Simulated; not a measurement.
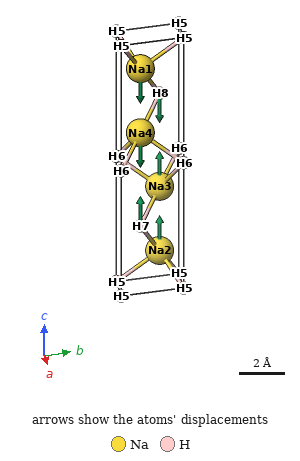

Phonons of a crystal of NaH (a generated structure), space group P6₃/mmc (No. 194), at the zone centre. The optical levels lie at 50 (×2), 89 (×2), 96 (×2), 169, 186, 252, 476 (×2), 494 (×3), 537 (×2), 553 (×2), 874, 884, 902 cm⁻¹. One mode is drawn. The green arrows give the relative displacements of the atoms. The picture is a ball-and-stick view of the cell of the calculation, seen from a free direction.

Theory: DFT PBE, scalar-relativistic, plane waves, PAW. Settings: plane-wave cutoff 420 eV; k-point mesh 12 × 12 × 2; occupations fixed; no spin polarisation.

Frequencies are those without the non-analytic (LO–TO) term.

Which of these frequencies is the drawn mode's?

The level at 169 cm⁻¹. This is the B₁g mode, optical level 4 of 13, counted from below (close levels taken together), silent by symmetry (neither infrared- nor Raman-active). The H (2a) atoms stay at rest; all motion is along c; atoms of one kind move against one another, with no net shift of any sublattice; the kinetic energy is shared as Na 98 %, H 2 %.

Cost: the PBE phonon run behind this took 13 min of wall time on one thread of Arm Neoverse V1, with a peak memory of 1.2 GiB. Launch command: `dft run input.yaml --threads 1 --pin off --max-ram 2560MiB --backend cpu --events-out ev --progress --plain --runs-dir out`. The host was shared, so the time is rough. The program was a development build.
